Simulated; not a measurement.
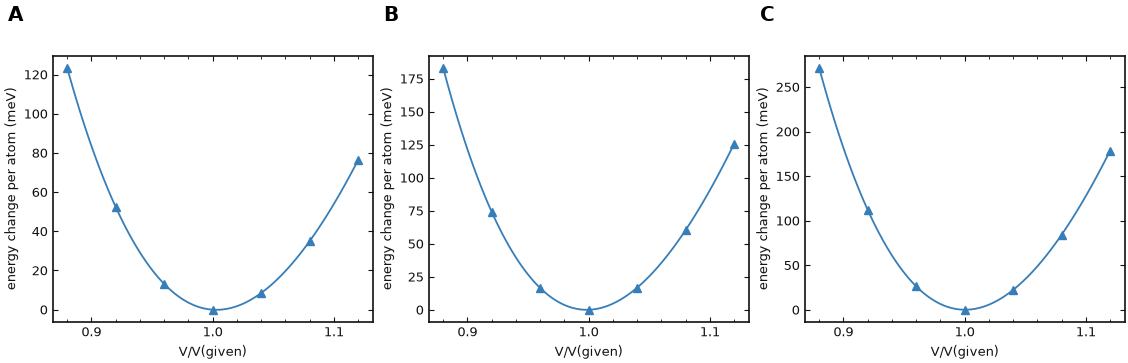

Each panel shows the energy change per atom against V/V(given) for one of these solids: Mn, P6_3/mmc (No. 194), 10.1 Å³/atom; V, Pm-3m (No. 221), 13.5 Å³/atom; W, P6/mmm (No. 191), 15.8 Å³/atom.

Method: plane-wave DFT, scalar-relativistic PAW made under PBE with cores redone for the functional, no dispersion; the given relaxed cell is scaled uniformly, energy at zero smearing counts from the unscaled cell, pressure at the given Fermi-Dirac smearing is positive in compression. Level: LDA, no spin polarisation.

Question: Which panel belongs to which solid?

Answer: A is V (energy change per atom from 0 meV to 123 meV, V0 13.54 Å³/atom, B0 159 GPa); B is Mn (energy change per atom from 0 meV to 183 meV, V0 10.04 Å³/atom, B0 332 GPa); C is W (energy change per atom from 0 meV to 272 meV, V0 15.77 Å³/atom, B0 307 GPa).

For Mn, limits of the calculation: held non-magnetic: a magnetic state may lie lower.

Cost: 21 timed runs behind this took 0.52 to 11 s of wall time each (median 2.6 s), on 2 threads of Arm Neoverse N1 (where recorded). Some hosts were shared with other jobs. The program was a development build.
